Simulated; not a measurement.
# Run report: Al, band-structure calculation

System: Al (Fm-3m, 1 atom in the cell).
Method: DFT PBE, scalar-relativistic, plane waves, PAW, no spin polarisation.

The structure was made by a generator, so it may or may not be a known phase. Figures and captions count atoms from 1; the log counts them from 0 in places.

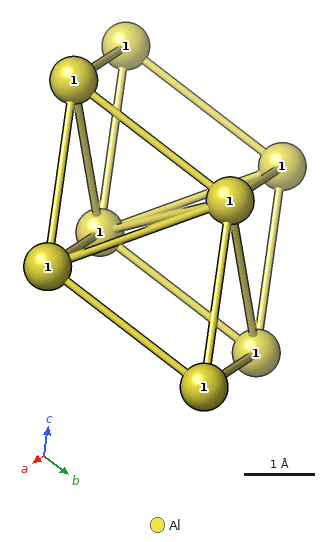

The input geometry (ball-and-stick view of the cell of the calculation, seen slightly off an axis; atoms are numbered from 1 in the order of the input). Near neighbours in the crystal (not all of them lie inside the picture): Al has 12 Al at 2.86 Å.

**Results in brief**

| quantity | value |
| --- | --- |
| outcome | converged |
| space group (tolerance 0.01 Å) | Fm-3m (225) |
| electrons treated | 3 |
| free energy | −537.5047 eV |
| Fermi energy | 7.957 eV |
| gap on the k-point mesh | none (metallic) |
| pressure | 0.00 GPa |
| largest force (length of the vector) | under 0.001 eV/Å |
| hardware | 1 thread of Arm Neoverse V2, 24 GiB of memory available, shared host |
| wall time | 35 s |
| peak memory | 0.74 GiB |

**The input**
```yaml
crystal:
  lattice:
    - [-1.4284831205, 1.428633109, 2.020705037]
    - [1.4284831205, -1.428633109, 2.020705037]
    - [1.4284831205, 1.428633109, -2.020705037]
  atoms:
    - { symbol: Al, position: [0.0, 0.0, 0.0] }
basis:
  ecutwfc: 420
kpoints:
  mp_grid: { grid: [26, 26, 26] }
  band_path:
    path:
      - [[0.0, 0.0, 0.0], [0.0, 0.0, 0.49996545], [2.591e-05, 0.25000864, 0.37493506]]
      - [[-0.37497409, 0.37497409, 0.37493472], [0.0, 0.0, 0.0], [5.182e-05, 0.50001727, -7.807e-05], [-0.24998273, 0.24998273, 0.49993921], [0.0, 0.0, 0.49996545]]
    npoints: 14
hamiltonian:
  xc: pbe
scf:
  occupations: { method: gaussian, width: 0.1 }
  n_extra_bands: 6
output:
  forces: true
  stress: true
  eigenvalues: true
  populations: true
  dos: { projected: true, de: 0.02, nscf_kmesh: { grid: [32, 32, 32] } }
  bader: true
  write_density: true
  write_potential: true
  elf: true
  volumetric_format: npy
```

Launch command:
```bash
dft run input.yaml --threads 1 --pin off --max-ram 2048MiB --backend cpu --events-out ev --progress --plain --runs-dir out
```

**The program's output**
```
scf.n_extra_bands = 6 over 2 filled bands (N_el = 3.0): the run solves 8 bands
Engine: dft, aarch64-unknown-linux-gnu
Pseudopotentials: kind: paw
Pseudopotential: Al, paw, valence charge 3, recommended cutoff 420 eV (normal), Al.paw
Functional definition: PBE
  parameter kappa = 0.804
  parameter beta = 0.06672455060314922
  exchange = pbe_x(kappa = kappa, mu = beta*pi^2/3)
  correlation = pbe_c(beta = beta)
Crystal: 1 atoms, lattice volume = 16.495 Å³
Basis set: ecut = 420 eV, 331 PW (Γ), exchange–correlation on 40×40×40 points (8 copies of the dense FFT grid, shifted against one another)
Bands: 8, of which v1, the nominal top of the filled ones, is band 2 counted from 1 (1 counted from 0)
Symmetry: 8 space group operations
Space group: Immm (ITA 71), of the structure as read, at distance tolerance 2.5e-5 Å
k-points: 2471 of 17576
Non-local potential: Al, projectors of the file, l = 0: 2, l = 1: 2, l = 2: 1
PAW form: soft (Blöchl's): semilocal exchange-correlation on the pseudo side does not see the compensation charge
PAW one-centre angular grid: Al, 110 points (default); XC on 64 Gauss nodes
Initial density: superposition of atomic densities (neutral atoms: chi_scale 0, normalization atom), corrected by the library's trained network
Initial wavefunctions: pseudopotential atomic-orbital guess
Functional: x = pbe(κ = 0.804, μ = 0.2195149727645171), c = pbe(β = 0.06672455060314922)
SCF iter   1: F=—  HF=-537.504669 eV  |F-HF|=—  |Δ(HF+E_count)|=         —  Δρ=4.62e-4  dr2=1.02e-5  ethr=1.77e-3  ⟨swp⟩=4.6  Hψ=151352  notcnv=0  defer=67
preconditioner: auto → none  [metal: Δε(μ)=0.003 eV  Ē_g=16.444 eV  σ=0.100 eV  W_gap=0.02  n_scr=0 (ndim 8)  ℏωp=15.8 eV  f_vac=0.000  D(μ)=0.39/eV (n_scr^D=0)]
SCF iter   2: F=—  HF=-537.504708 eV  |F-HF|=—  |Δ(HF+E_count)|=   3.86e-5  Δρ=2.36e-4  dr2=2.52e-6  ethr=3.40e-7  ⟨swp⟩=2.1  Hψ=42934  notcnv=0  defer=127
iter 3 did not close the SCF: its close was put off for the readings that it lacked (scf_convergence_deferred on its scf_iter line)
SCF iter   3: F=-537.504718 eV  HF=-537.504718 eV  |F-HF|=1.39e-8  |Δ(HF+E_count)|=   1.03e-5  Δρ=1.69e-5  dr2=5.05e-8  ethr=8.39e-8  ⟨swp⟩=2.0  Hψ=19070  notcnv=0  defer=127
iter 4 did not close the SCF: its close was put off for the readings that it lacked (scf_convergence_deferred on its scf_iter line)
SCF iter   4: F=-537.504718 eV  HF=-537.504718 eV  |F-HF|=1.94e-9  |Δ(HF+E_count)|=   1.04e-8  Δρ=5.77e-6  dr2=6.31e-9  ethr=1.68e-9  ⟨swp⟩=1.0  Hψ=15369  notcnv=0  defer=127
iter 5 did not close the SCF: its close was put off for the readings that it lacked (scf_convergence_deferred on its scf_iter line)
SCF iter   5: F=-537.504718 eV  HF=-537.504718 eV  |F-HF|=2.57e-11  |Δ(HF+E_count)|=   1.73e-9  Δρ=5.97e-7  dr2=7.08e-11  ethr=2.10e-10  ⟨swp⟩=1.0  Hψ=15369  notcnv=0  defer=127
SCF iter   6: F=-537.504718 eV  HF=-537.504718 eV  |F-HF|=1.59e-12  |Δ(HF+E_count)|=  1.56e-11  Δρ=1.44e-7  dr2=4.11e-12  ethr=2.36e-12  ⟨swp⟩=5.4  Hψ=84562  notcnv=0
SCF 1 converged in 6 iterations: F = -537.504718 eV  dr2 = 4.11e-12
  greatest PAW one-centre occupation: 0.446 electrons in one spin orbital (limit 2), on the Al atom at site 0 (counted from 0), in its partial waves of l = 0
NSCF: frozen V_eff on 86 k-points
NSCF: frozen V_eff on 4505 k-points
SCF converged after 6 iterations
Free energy (F): -537.504718 eV
Harris-Foulkes:  -537.504718 eV  (|F-HF|=1.59e-12)
Internal energy: -537.502766 eV  (E = F + TS)
E sigma→0 (E₀):  -537.503742 eV
Entropy (-TS):   -0.001952 eV (-1.952 meV/atom)
Fermi energy:    7.957312 eV
--- Per-component energies (eV) ---
  E_band       = 10.574550
  E_kinetic    = 22.767542
  E_local      = 9.900948  (includes V_loc(G=0)·N_el)
  E_nonlocal   = 10.315716
  E_hartree    = 0.104052
  E_xc         = -39.732828
  E_vxc        = -28.958420  (∫ρ·V_xc dr)
  E_paw        = -467.336132  (= ΣΔE_a)
  E_vpaw       = -3.659339  (= ΣTr[D̂ρ^β])
  E_aug_tail   = -0.000002  (compensation charges beyond the density's cutoff)
  E_ewald      = -73.522062
  E_smearing   = -0.001952  (= −TS)
  E_closure    = 0.000000  (closes the sum)
  Σ components = -537.504718   (vs F -537.504718, Δ=0.00e0)
--- Forces (eV/Å), atoms counted from 1 ---
  atom   1  Al     0.00000000    -0.00000000     0.00000000
  max |Σ_I F_I| component: 2.20e-32 eV/Å
--- Stress (GPa, compression-positive) ---
        0.007757      -0.000000      -0.000000
       -0.000000      -0.001216       0.000000
       -0.000000       0.000000      -0.004893
  P = ⅓ Tr σ = 0.0005 GPa (0.005 kbar)
--- Band table (eV; the first three rows and the last of 2471) ---
  k-point 0: bands = ["-3.1819", "20.4691", "20.4697", "20.4730", "22.0648", "22.0672", "22.0684", "24.4508"]
  k-point 1: bands = ["-3.1283", "19.8939", "19.8958", "20.0789", "21.9340", "22.7186", "22.7195", "24.9504"]
  k-point 2: bands = ["-2.9675", "18.9644", "18.9662", "19.2326", "21.5714", "23.8750", "23.8759", "24.9108"]
  k-point 2470: bands = ["5.0260", "6.3402", "13.1726", "13.5471", "13.5509", "17.0050", "32.9384", "34.4040"]
--- Löwdin populations: 1 site ---
  site symbol       q [e]
     0     Al      2.9563
  spilling = 0.014574 (of n_electrons = 3.000000)
--- Bader charges: 1 site ---
  site symbol  charge [e]  shift [e]
     0     Al      0.0000     0.0000
  estimated error of the sums over rays = 9.1e-8 e
```

**File bader_charges.tsv**
```
# site	symbol	x_ang	y_ang	z_ang	partial_charge_e	electrons	volume_ang3	relative_density_drop	shared_charge_e	partial_wave_shift_e
# quadrature_error_electrons = 9.1e-8
0	Al	0.0000	0.0000	0.0000	0.00000	13.00000	16.50	-	0.00000	0.00000
```

**File populations.tsv**
```
# site	symbol	l	j	q
# orbitals = lowdin
# n_electrons = 3.000000
# spilling = 0.014574
0	Al	0_3S	-	0.924032
0	Al	1_3P	-	2.032244
```

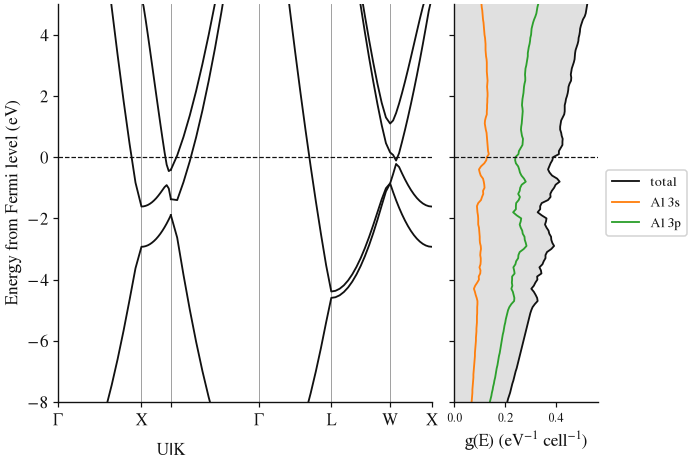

Band structure along Γ–X–U|K–Γ–L–W–X and density of states (projected on Löwdin-orthogonalised atomic shells), with energies from the Fermi level. Bands cross the Fermi level: a metal at this level of theory.

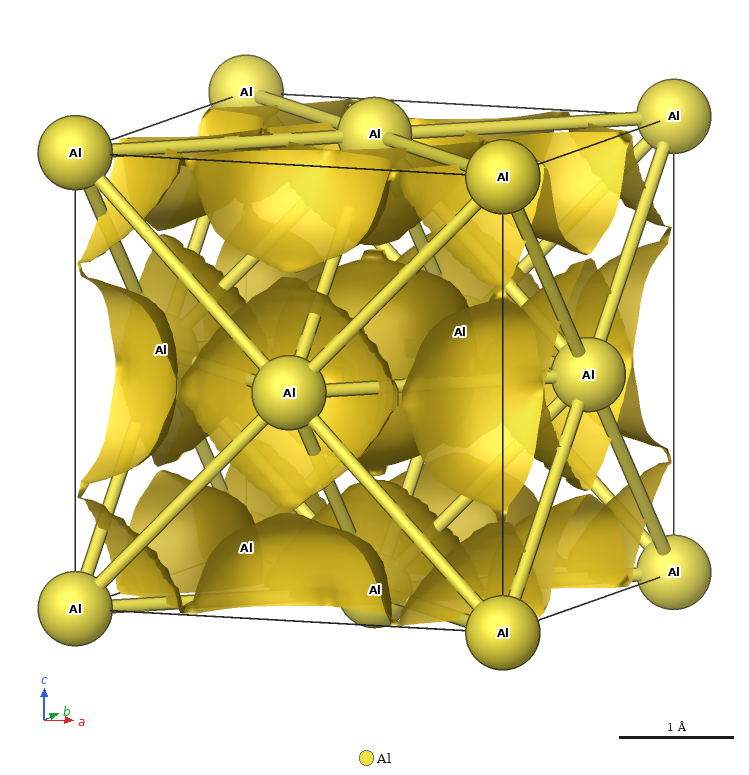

Isosurface of the ELF at 0.5 (yellow), seen slightly off an axis. Only the valence region is drawn (cores and ρ < 0.01 e/Å³ removed). Sticks mark near contacts. The outline is the cell set on symmetry axes. Values along some short contacts: Al–Al (2.86 Å): the ELF peaks at about 0.65 between the atoms. The plotted fields are those of the smooth pseudo-waves, so they aren't physical inside the PAW spheres.

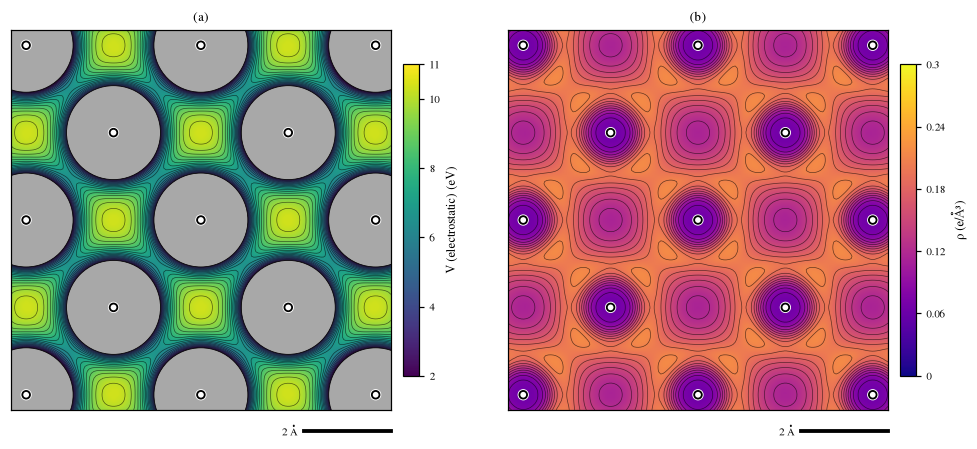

(a) electrostatic potential energy of an electron; (b) valence charge density (pseudo) on the (001) plane of the conventional cell. Circles mark the nuclei in the plane (Al). Grey discs, where drawn, cover atomic cores. The section cuts through Al sites. Al–Al (2.86 Å): ρ is about 0.2 e/Å³ halfway. Away from the nuclei the density in this plane falls to 0.11 e/Å³ at its lowest. Outside the cores the potential energy rises away from the atoms and is highest about 2.0 Å from the nearest atoms; outside the discs it spans about 8 eV, and its zero is arbitrary.
